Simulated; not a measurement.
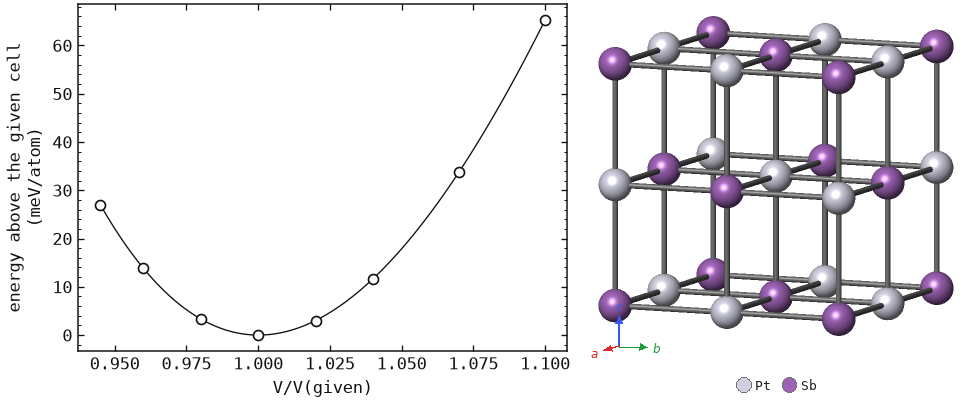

The plot gives the computed energy above the given cell against V/V(given) for SbPt, space group Fm-3m (No. 225) (cell built by us, not taken from a database). The conventional cell is drawn beside the plot.

Starting cell:
```cif
data_structure
_symmetry_space_group_name_H-M 'P 1'
_symmetry_Int_Tables_number 1
_cell_length_a 3.9240
_cell_length_b 3.9240
_cell_length_c 3.9240
_cell_angle_alpha 60.000
_cell_angle_beta 60.000
_cell_angle_gamma 60.000
_cell_volume 42.72
loop_
_atom_site_label
_atom_site_type_symbol
_atom_site_fract_x
_atom_site_fract_y
_atom_site_fract_z
_atom_site_occupancy
Pt1 Pt 0.50000 0.50000 0.50000 1
Sb1 Sb 0.00000 0.00000 0.00000 1
```

Computed with an electronic-structure code: plane-wave density functional theory, PAW datasets, Gaussian smearing 0.05 eV: equation of state, the given cell scaled in volume with shape and atoms relaxed at each volume (as far as symmetry leaves them free); third-order Birch-Murnaghan fit. Level: PBE, no spin polarisation.

```tsv
setting	value
PAW set	soft_2
wave cutoff	420 eV
k mesh	12×12×12
```

V(given) is 21.36 Å³/atom.

From this curve and the settings, what does the calculation give for the pressure at the same points?

The pressure falls from 7.8 GPa at V/V(given) 0.945 to −8.9 GPa at 1.100, and changes sign near 1.000.

```csv
V/V(given),pressure (GPa)
0.945,7.8
0.960,5.4
0.980,2.5
1.000,0.0
1.020,-2.2
1.040,-4.2
1.070,-6.8
1.100,-8.9
```

Time and hardware: 8 of the runs behind this (PBE single point; inputs of 2 atoms) needed 1.4 to 11 s of wall time each (median 1.5 s), on 2 threads of Arm Neoverse V2. Launch command: `dft run input.yaml --threads 2 --pin off --max-ram 2662MiB --backend cpu --events-out ev --progress --plain --runs-dir out`. The hosts were shared with other jobs. The program was a development build.
